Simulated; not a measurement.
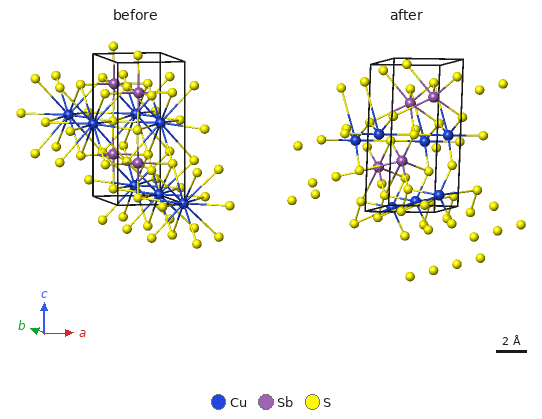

The structure of crystalline CuSbS₃ (built on the KZnF3-221 type type) before (left) and after (right) a relaxation, at one scale.

A ball-and-stick model of the cell of the calculation, reduced to other axes, repeated 1 × 2 × 1 with one cell outlined, seen slightly off an axis. Lengths and directions refer to the drawn axes.

Case: shaken.

Method: DFT, PBEsol, plane waves, PAW.

The input:
```yaml
crystal:
  lattice:
    - [4.9458026399, -0.0498098719, 0.0004641609]
    - [-0.0498098719, 4.8925641663, 0.0697366742]
    - [0.0009283219, 0.1394733484, 9.8971426363]
  atoms:
    - { symbol: Cu, position: [0.0001455046, -0.0188506543, -0.0049566172] }
    - { symbol: Sb, position: [0.503766017, 0.4990942349, 0.2458553651] }
    - { symbol: S, position: [0.0014611331, 0.5073907463, 0.234515002] }
    - { symbol: S, position: [0.4814834364, -0.0101502332, 0.2467749575] }
    - { symbol: S, position: [0.5117247859, 0.4902013699, -0.0163687264] }
    - { symbol: Cu, position: [-0.0186091586, -0.0034587403, 0.4908873284] }
    - { symbol: Sb, position: [0.5187781421, 0.4922595981, 0.7408596145] }
    - { symbol: S, position: [-0.0050948756, 0.5023985988, 0.7595316183] }
    - { symbol: S, position: [0.5143986582, 0.0067799063, 0.7475477346] }
    - { symbol: S, position: [0.4904203512, 0.4749525505, 0.5073645078] }
kpoints:
  mp_grid: { grid: [4, 4, 2] }
hamiltonian:
  xc: pbesol
scf:
  occupations: { method: fermi_dirac, width: 0.05 }
relax:
  f_tol: 0.01
  cell: {}
  max_steps: 120
output:
  write_density: true
  write_potential: true
  elf: true
  volumetric_format: npy
```

Launched with:
```bash
dft run input.yaml --threads 2 --pin off --max-ram 2211MiB --backend cpu --events-out ev --progress --plain --runs-dir out
```

Describe what moved and what it gained.

Answer. The energy falls by 8.754 eV per cell of the calculation in 55 accepted moves (63 points after the start). Largest force component: 1.9 eV/Å at the start, 0.0067 eV/Å at the end. Pressure: 0.09 GPa at the start and 0.02 GPa at the end. The line search rejected the trial steps at points 26, 39, 45, 54, 57, 59 of the run, counted from 0. At 2 points the geometry stayed and the basis and grid were re-selected for the new cell (energy shift of 17.2 meV per cell of the calculation at most each time). The largest move relative to the cell is that of S3, 2.35 Å along [3 −1 1]. By element the largest moves are S 2.35 Å, Cu 1.86 Å, Sb 1.53 Å. The drawn cell changes as follows: a 4.893 → 4.983 Å (+1.8 %), b 4.946 → 4.203 Å (−15.0 %), c 9.898 → 10.631 Å (+7.4 %), α 90.0° → 112.9°, β 91.6° → 93.9°, γ 91.2° → 95.6°; the volume changes by −15.3 %. Near-neighbour distances that change, for instance: Cu6–S9 7.689 → 2.451 Å, Cu6–S9 (another image) 3.662 → 7.643 Å, Cu6–S8 3.545 → 6.836 Å, Cu1–S3 3.549 → 6.327 Å. New near contacts form, among them: Cu6–S9 (7.69 → 2.45 Å), S5–S8 (3.38 → 2.02 Å), Sb2–S10 (another periodic image) (5.64 → 2.89 Å), Sb7–S10 (5.34 → 2.76 Å). Near contacts open, among them: S5–Sb7 (2.40 → 3.49 Å), Sb2–S10 (2.59 → 3.51 Å). Among the angles between lasting bonds that change: S3–Sb2–S3 174.5° → 107.6°, Sb2–S3–Sb2 174.5° → 107.6°, S4–Sb2–S5 92.9° → 158.2°. The space group stays P1 (No. 1).

Time and hardware: the PBEsol relaxation behind this (10 atoms in its input) took 21 min of wall time on 2 threads of Arm Neoverse V1, with a peak memory of 0.61 GiB. The host was shared with other jobs. The program was a development build.
